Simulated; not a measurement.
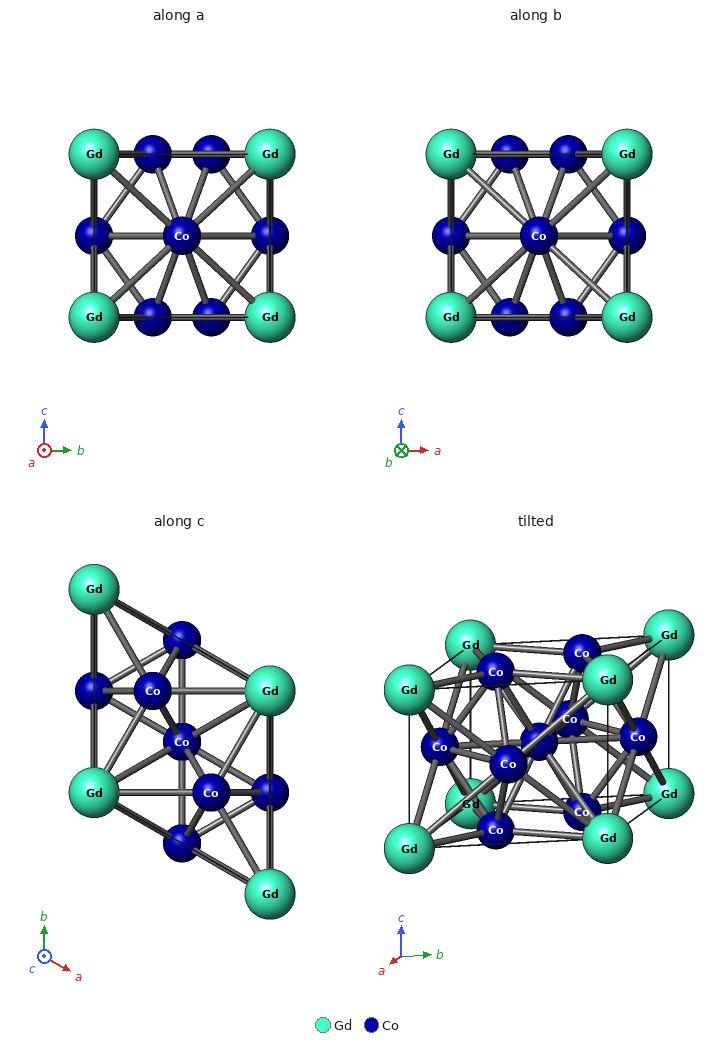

This ball-and-stick model is shown along the a axis, along the b axis, along the c axis and slightly off an axis. The frame is the conventional unit cell; atoms at its boundary are shown with their periodic copies.

Lattice parameters: a = 4.933 Å, b = 4.933 Å, c = 3.959 Å, α = 90.00°, β = 90.00°, γ = 120.00°. Put a along x and b in the xy plane.

### Write down what is shown as a POSCAR file.

```
Gd Co
1.0
     4.933    0.000    0.000
    -2.467    4.272    0.000
     0.000    0.000    3.959
Gd Co
1 5
Direct
  0.0000 0.0000 0.0000
  0.3333 0.6667 0.0000
  0.6667 0.3333 0.0000
  0.5000 0.0000 0.5000
  0.5000 0.5000 0.5000
  0.0000 0.5000 0.5000
```

The structure was taken from a structure type filled with these elements by a generator (whether the compound takes this form wasn't checked). It is drawn as it came out of a relaxation with DFT PBE, scalar-relativistic, plane waves, PAW.

Run time: the PBE cell relaxation behind this (6 atoms in its input) took 42 s of wall time on 8 threads of Intel Xeon 6975P-C (Granite Rapids), with a peak memory of 1 GiB. The host was shared, and the program was a development build.
